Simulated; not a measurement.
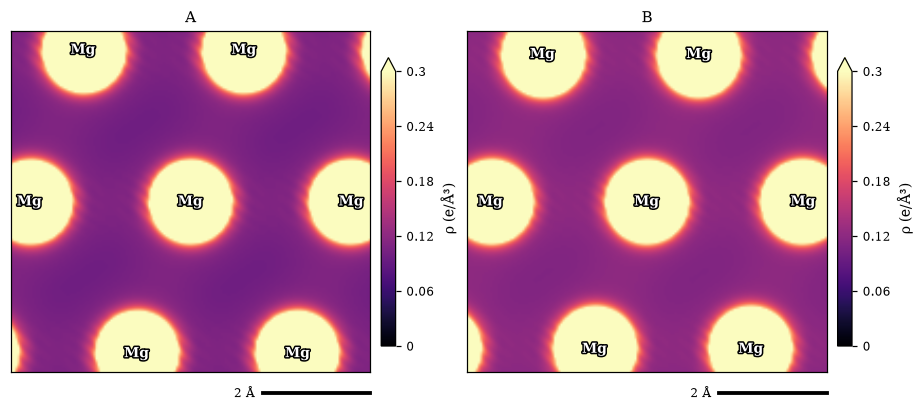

Mg. The valence electron density of two cells that differ in size, on the (11̄0) plane of each (indices in the axes of the calculation cell), at one length scale and on one colour scale: A has 20.7 Å³ an atom and B 19.0.

Theory: DFT, LDA (PW92), plane waves (420 eV) with PAW, scalar-relativistic.

In a PAW calculation such maps are meaningful between the atoms, not at the nuclei.

The larger cell:

```yaml
crystal:
  lattice:
    - [-1.73032, 1.73032, 1.73032]
    - [1.73032, -1.73032, 1.73032]
    - [1.73032, 1.73032, -1.73032]
  atoms:
    - { symbol: Mg, position: [0.00000, 0.00000, 0.00000] }
```

The smaller cell: a = 2.911 Å, b = 2.911 Å, c = 2.911 Å, α = 109.47°, β = 109.47°, γ = 109.47°.

What does the compression do to the bonding and the properties?

From the larger cell to the smaller, the shortest Mg–Mg contact goes from 3.00 to 2.91 Å, and the density at its midpoint from 0.11 to 0.12 e/Å³; the pressure goes from 1.8 to 6 GPa.

Cost: of two timed runs behind this, the shorter took 0.85 s of wall time and the longer 1.2 s, on 2 threads of Arm Neoverse V2. The hosts were shared, so the times are rough. The program was a development build.
